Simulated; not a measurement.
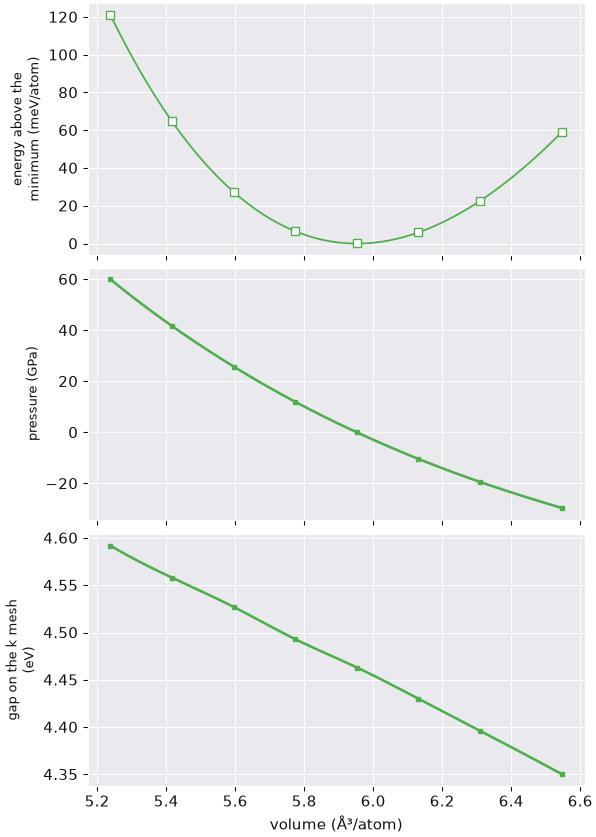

Caption: Energy above the minimum, pressure and gap on the k mesh against volume for BN, space group F-43m (No. 216) (cell built by us, not taken from a database).

A third-order Birch–Murnaghan fit gives V0 = 5.95 Å³/atom, B0 = 371 GPa and B′ = 3.7. The energy above the minimum is 121.1 meV/atom at volume 5.238 Å³/atom and 59.3 meV/atom at 6.548 Å³/atom; the lowest computed point is at volume 5.953 Å³/atom (0.1 meV/atom), in a single well. The pressure falls from 59.99 GPa at volume 5.238 Å³/atom to −29.65 GPa at 6.548 Å³/atom, and changes sign near 5.95 Å³/atom. The gap on the k mesh stays open and runs from 4.592 eV at volume 5.238 Å³/atom to 4.350 eV at 6.548 Å³/atom.

Computed with an electronic-structure code: third-order Birch-Murnaghan fit to density functional energies at scaled volumes of the given relaxed cell, shape and atoms relaxed at each volume (as far as symmetry leaves them free); energies count from the fitted minimum; plane waves with PAW datasets, Γ-centred k mesh. Level: PBE, no spin polarisation.

- wave cutoff: 420 eV
- k mesh: 12×12×12
- occupations: Gaussian
- smearing width: 0.02 eV

Starting cell:
```xyz
2
Lattice="0.0000 1.8123 1.8123 1.8123 0.0000 1.8123 1.8123 1.8123 0.0000" Properties=species:S:1:pos:R:3 pbc="T T T"
B     0.9062    0.9062    0.9062
N     1.8123    1.8123    1.8123
```

Wall-clock times with 2 atoms in the input, where recorded: PBE single point (7 runs), 1.6 to 2.2 s each; PBE cell relaxation, 3.9 s. They ran on one thread of Arm Neoverse N1. Launch command: `dft run input.yaml --threads 1 --pin off --max-ram 2560MiB --backend cpu --events-out ev --progress --plain --runs-dir out`. This isn't a like-for-like benchmark. The hosts were shared, and the program was a development build.
